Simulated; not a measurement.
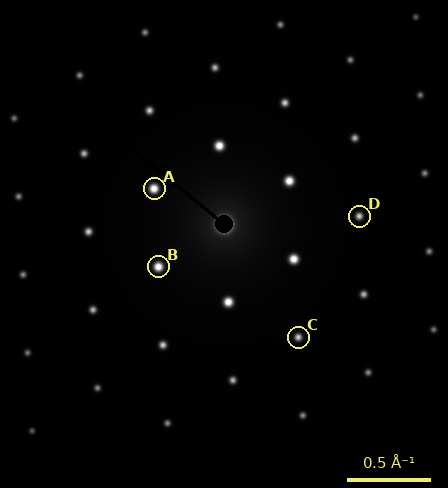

The pattern is a kinematic simulation for 80 kV electrons (no multiple scattering; isotropic B = 0.3 Å²). The zone axis points towards the electron source and the pattern is seen from the source side.

The sample is ThS2, space group R-3m (No. 166), a = 4.239 Å, c = 22.108 Å (hexagonal axes). Structure: the input geometry of an electronic-structure calculation (not necessarily at equilibrium); the starting structure was generated, so it need not be a known form of this composition.

```tsv
atom	site	symmetry	x	y	z
Th	3a	-3m	0.0000	0.0000	0.0000
S	6c	3m	0.0000	0.0000	0.2721
```

Spot A is indexed -2 1 0 and spot B -1 -1 0.

Q: What are the indices of the remaining marked spots?

A: C = −2A + B = 3 -3 0 (d = 1.224 Å). D = −A − B = 3 0 0 (d = 1.224 Å).

Q: Find the zone axis.

A: The cross product of A and B is parallel to [001]; every spot obeys hu + kv + lw = 0.

Q: What are the spacings of A and B and the angle between them?

A: d(A) = 2.120 Å, d(B) = 2.120 Å, and the angle is 60.0°.
